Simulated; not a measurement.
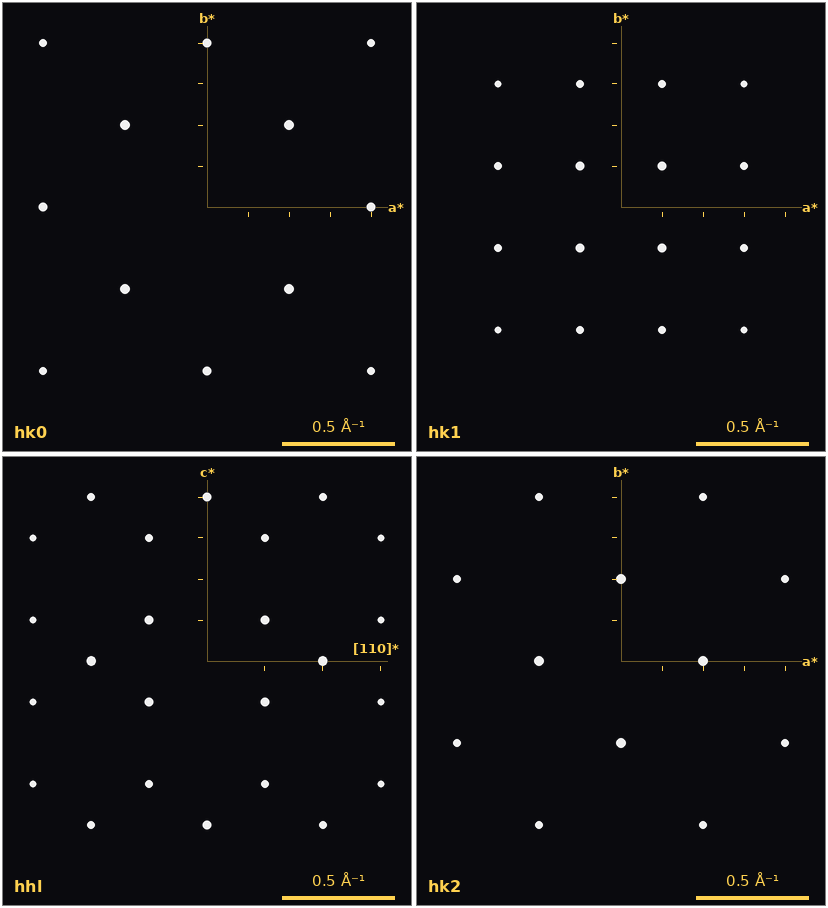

Four undistorted layers of reciprocal space, calculated for a single crystal (X-rays, kinematic |F|², B = 0.5 Å²). Tick marks count the reciprocal lattice steps of the conventional cell along each axis.

> What cell do the layers give?

a* = 0.183, b* = 0.183, c* = 0.183 Å⁻¹; the cell is cubic with a = 5.45 Å.

> List the systematic absences.

Reflections are present only under these conditions. hkl: h + k = 2n, h + l = 2n; hk0: h = 2n, h + k = 4n; hhl: h + l = 2n; h00: h = 4n. The lattice is face-centred (F). Further gaps, such as 2 2 2, 4 4 2, come from atoms on special positions, not from the group's general conditions.

> Which space groups fit?

The intensities have Laue symmetry m-3m (the hk0 layer shows 4mm, hk1 shows 4mm). With these conditions only Fd-3m (No. 227) fits. The compound is Ru. Structure: the input geometry of an electronic-structure calculation (not necessarily at equilibrium); the starting structure was generated, so it need not be a known form of this composition.

A run of the calculation behind this (2 atoms in its input) took 6.1 s of wall time on 2 threads of Intel Xeon Platinum 8259CL (Skylake/Cascade Lake), with a peak memory of 0.48 GiB. The host was shared with other jobs. The program was a development build.
